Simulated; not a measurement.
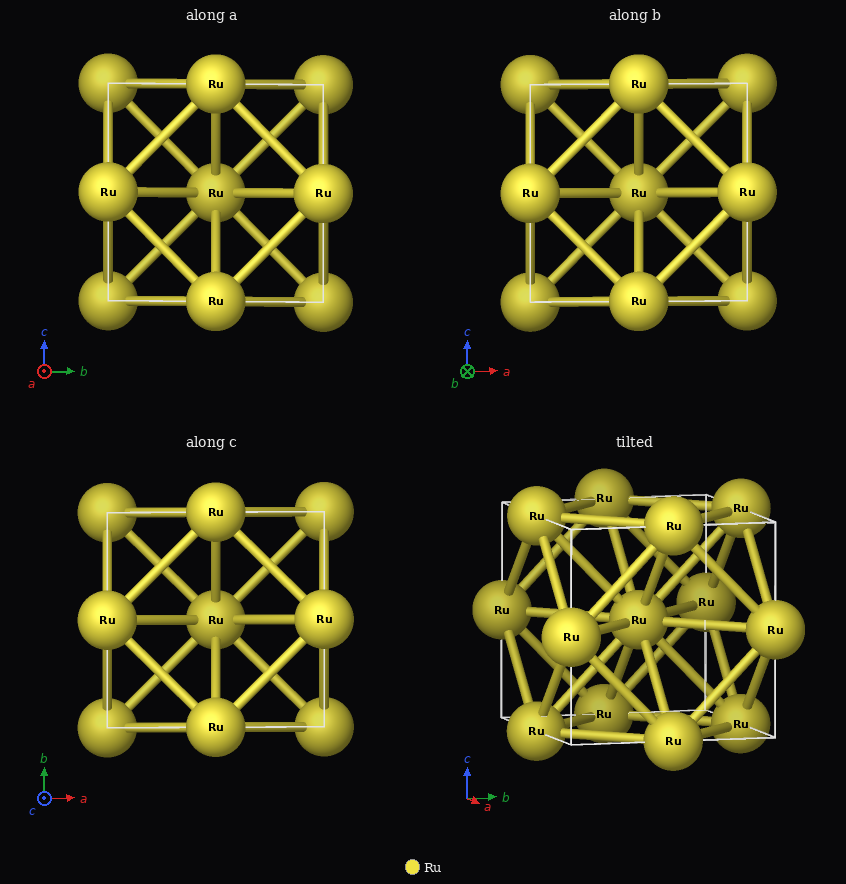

The structure above is drawn in ball-and-stick style and viewed along the a axis, along the b axis, along the c axis and slightly off an axis. The wireframe shows the drawn cell (a repeat of the simulation cell).

Lattice parameters: a = 3.718 Å, b = 3.688 Å, c = 3.728 Å, α = 90.42°, β = 89.66°, γ = 89.73°. Put a along x and b in the xy plane.

Convert the drawing into a POSCAR file.

Answer.
```
Ru
1.0
     3.718    0.000    0.000
     0.017    3.688    0.000
     0.022   -0.027    3.728
Ru
4
Direct
  0.5000 0.0000 0.0000
  0.0000 0.5000 0.0000
  0.0000 0.0000 0.5000
  0.5000 0.5000 0.5000
```

The geometry is that of a generated cell, made by substituting some atoms of a known structure, without relaxation. It was run through an electronic-structure code as a DFT input.

At this level of theory the cell isn't at rest (compressed, at 23 GPa), so its distances can differ from those at equilibrium, the more so the softer the solid.

Run time: the run behind this took 14 s of wall time on 2 threads (processor not recorded). The program was a development build.
